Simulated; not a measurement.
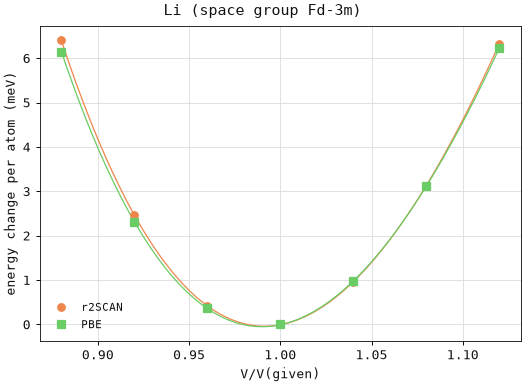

The plot gives the computed energy change per atom against V/V(given), with one curve for each functional, for Li (space group Fd-3m).

Calculation: plane-wave DFT, scalar-relativistic PAW made under PBE with cores redone for the functional, no dispersion; the given relaxed cell is scaled uniformly, energy at zero smearing counts from the unscaled cell, pressure at the given Fermi-Dirac smearing is positive in compression. All runs: no spin polarisation.

- smearing width: 0.1 eV
- k mesh: 10×10×10

Settings that differ: r2SCAN: wave cutoff 500 eV; PBE: wave cutoff 420 eV; V(given) differs: r2SCAN 26.17 Å³/atom, PBE 25.80 Å³/atom.

Time and hardware: 14 timed runs behind this (inputs of 2 atoms) took 1.2 to 6.2 s of wall time each (median 2.7 s), on one thread of Intel Xeon Platinum 8259CL (Skylake/Cascade Lake). The hosts were shared, and the program was a development build.
